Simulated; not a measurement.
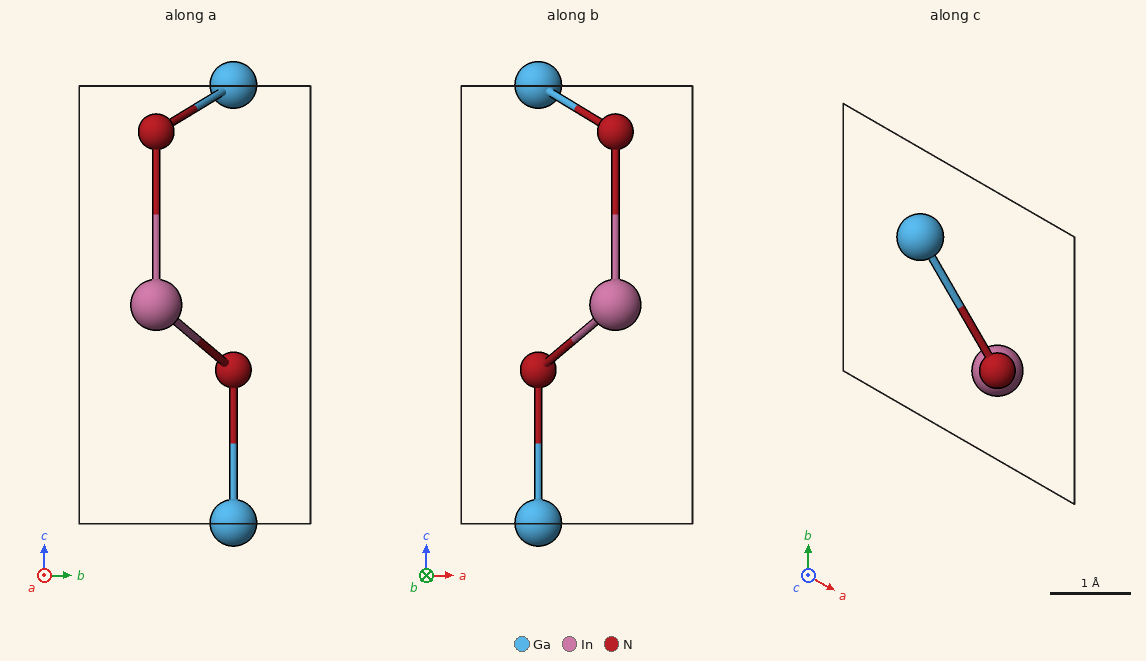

Drawn in the ball-and-stick manner and seen along the a axis, along the b axis and along the c axis. The frame is the conventional unit cell; atoms at its boundary are shown with their periodic copies.

Lattice parameters: a = 3.3594 Å, b = 3.3594 Å, c = 5.5048 Å, α = 90.000°, β = 90.000°, γ = 120.000°.

### From the views, write a CIF in P1 with every atom of the cell, with free fractional coordinates to two decimals.

```cif
data_structure
_symmetry_space_group_name_H-M 'P 1'
_symmetry_Int_Tables_number 1
_cell_length_a 3.3594
_cell_length_b 3.3594
_cell_length_c 5.5048
_cell_angle_alpha 90.000
_cell_angle_beta 90.000
_cell_angle_gamma 120.000
_cell_volume 53.80
loop_
_atom_site_label
_atom_site_type_symbol
_atom_site_fract_x
_atom_site_fract_y
_atom_site_fract_z
_atom_site_occupancy
Ga1 Ga 0.3333 0.6667 0.00 1
In1 In 0.6667 0.3333 0.50 1
N1 N 0.3333 0.6667 0.35 1
N2 N 0.6667 0.3333 0.90 1
```

Its origin is a structure type filled with these elements by a generator (whether the compound takes this form wasn't checked). Earlier steps of the study may have refined or changed the cell and positions. The program was used for an electronic-structure calculation on it.

Cost: the r2SCAN single point behind this (4 atoms in its input) took 2.3 s of wall time on 4 threads of Arm Neoverse V2, with a peak memory of 0.49 GiB. Launch command: `dft run input.yaml --threads 4 --pin off --max-ram 3686MiB --backend cpu --events-out ev --progress --plain --runs-dir out`. The host was shared with other jobs. The program was a development build.
